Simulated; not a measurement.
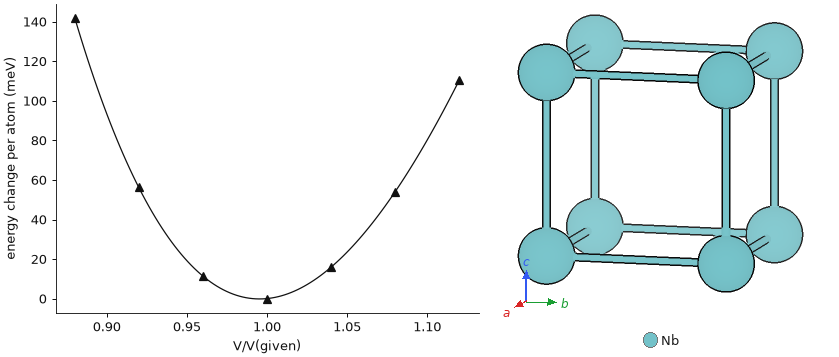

Calculation: plane-wave DFT, scalar-relativistic PAW made under PBE with cores redone for the functional, no dispersion; the given relaxed cell is scaled uniformly, energy at zero smearing counts from the unscaled cell, pressure at the given Fermi-Dirac smearing is positive in compression. Level: r2SCAN, spin-polarised. The state reached is without moments.

```json
{"setting": "wave cutoff", "value": "500 eV"}
{"setting": "smearing width", "value": "0.05 eV"}
{"setting": "k mesh", "value": "13×13×13"}
```

Starting cell:
```
Nb
1.0
     2.70848    0.00000    0.00000
     0.00000    2.70848    0.00000
     0.00000    0.00000    2.70848
Nb
1
Direct
  0.00000 0.00000 0.00000
```

**Figure.** Energy change per atom against V/V(given) for Nb, space group Pm-3m (No. 221). The conventional cell is drawn beside the plot.

V(given) is 19.87 Å³/atom.

A third-order Birch–Murnaghan fit gives V0 = 19.78 Å³/atom, B0 = 139 GPa and B′ = 4.0. The energy change per atom is 142 meV at V/V(given) 0.88 and 110 meV at 1.12; the lowest computed point is at V/V(given) 1.00 (0 meV).

Keep in mind: search for a lower magnetic state is off.

Input of one of the runs behind the figure:
```
crystal:
  lattice:
    - [2.6718715067, 0.0, 0.0]
    - [0.0, 2.6718715067, 0.0]
    - [0.0, 0.0, 2.6718715067]
  atoms:
    - { symbol: Nb, position: [0.0, 0.0, 0.0], spin: 1.0 }
hamiltonian:
  xc: r2scan
  pseudopotentials:
    kind: paw
    paw:
      Nb: "pseudopotentials/Nb.paw"
basis:
  ecutwfc: 500
  fft_grid_basis: typed
kpoints:
  mp_grid: { grid: [13, 13, 13], shift: [0, 0, 0] }
magnetization:
  spin_polarized: true
scf:
  occupations: { method: fermi_dirac, width: 0.05 }
  lower_state_search: "off"
output:
  stress: true
  write_density: true
  write_potential: true
  elf: true
  volumetric_format: npy
```

Launched with:
```bash
dft run input.yaml --threads 2 --pin off --max-ram 6144MiB --backend cpu --events-out ev --progress --plain --runs-dir out
```

Run times: 7 timed runs behind this (r2SCAN equation of state) took 2.5 to 3.5 s of wall time each (median 2.8 s), on 2 threads of Intel Xeon 6975P-C (Granite Rapids). The hosts were shared, so the times are rough. The program was a development build.
